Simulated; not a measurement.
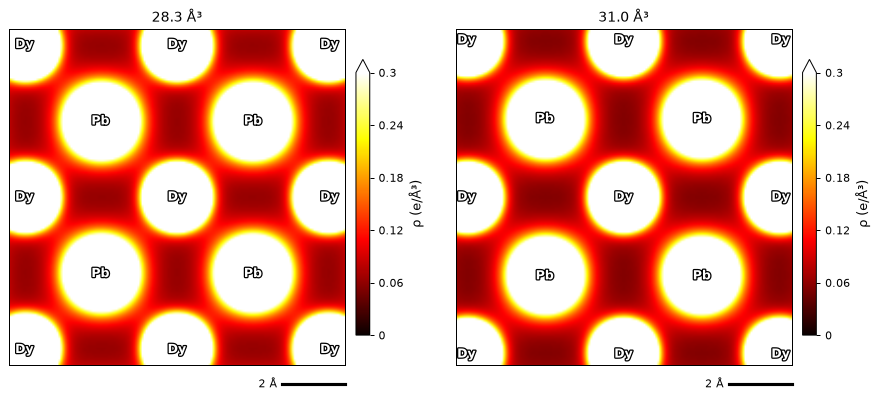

DyPb3. The valence electron density of cells scaled evenly to different volumes (given per atom above each panel), on the (100) plane of each (indices in the axes of the cell below), at one length scale and on one colour scale.

A generated structure, not necessarily the stable one; computed without spin polarisation; no Hubbard U on the f states and no spin–orbit coupling.

Method: DFT PBE, scalar-relativistic, plane waves, PAW; 4f electrons in the core of a trivalent norm-conserving potential.

Core electrons are replaced by pseudopotentials, and the valence fields are smoothed inside the atomic spheres.

The largest cell:

```yaml
crystal:
  lattice:
    - [4.98484, 0.00000, 0.00000]
    - [0.00000, 4.98484, 0.00000]
    - [0.00000, 0.00000, 4.98484]
  atoms:
    - { symbol: Dy, position: [0.00000, 0.00000, 0.00000] }
    - { symbol: Pb, position: [0.50000, 0.50000, 0.00000] }
    - { symbol: Pb, position: [0.00000, 0.50000, 0.50000] }
    - { symbol: Pb, position: [0.50000, 0.00000, 0.50000] }
```

| volume (Å³/atom) | Dy–Pb contact in the plane (Å) | ρ at its midpoint (e/Å³) | pressure (GPa) | 
| --- | --- | --- | --- |
| 28.34 | 3.422 | 0.130 | 1.6 | 
| 30.09 | 3.491 | ? | ? | 
| 30.97 | 3.525 | 0.114 | −2.5 | 

Estimate the missing row, and compare with the calculation.

Answer. Over the known rows ln ρ falls by 1.28 per Å of Dy–Pb distance (the line through the two), which gives 0.119 e/Å³ at 3.491 Å; the calculation gives 0.119 e/Å³. For the pressure, a straight line in volume between the neighbouring rows gives −1.1 GPa; the calculation gives −1.4.

Cost: 3 timed runs behind this (PBE single point; inputs of 4 atoms) took 23 to 25 s of wall time each, on one thread of Arm Neoverse V2. Launch command: `dft run input.yaml --threads 1 --pin off --max-ram 2816MiB --backend cpu --events-out ev --progress --plain --runs-dir out`. The hosts were shared, and the program was a development build.
